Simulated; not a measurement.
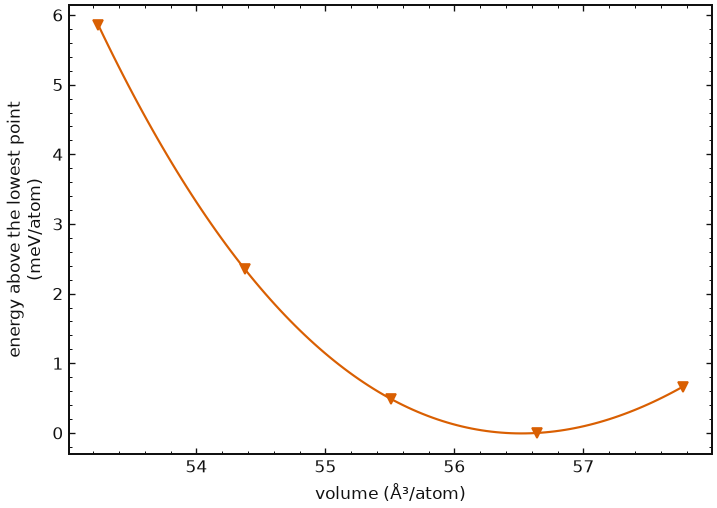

The plot gives the computed energy above the lowest point against volume for Ba, space group Fd-3m (No. 227) (one of a set of cubic test structures, which need not be the stable phase).

Computed with a development build: equation of state of a cubic crystal from periodic Kohn-Sham density functional theory without spin, third-order Birch-Murnaghan fit to the free energies; pressure corrected for the finite basis. Level: PBE.

- structure type: diamond
- atoms in cell: 2
- space group number: 227
- lattice centring: face-centred primitive
- k mesh: 13×13×13
- occupation method: Fermi–Dirac
- occupation width: 0.06123 eV
- wave cutoff: 700 eV
- datasets: soft-1 PAW
- density tolerance: 1e−09 eV
- bands: 14
- density cutoff ratio: 4
- search for lower states: default

From this curve and the settings, what does the calculation give for the pressure at the same points?

The pressure falls from 0.62 GPa at volume 53.24 Å³/atom to −0.17 GPa at 57.77 Å³/atom, and changes sign near 56.5 Å³/atom.

```
volume (Å³/atom)  pressure (GPa)
           53.24            0.62
           54.37            0.37
           55.51            0.16
           56.64           -0.02
           57.77           -0.17
```

Keep in mind: cubic model structure, not the ambient form.
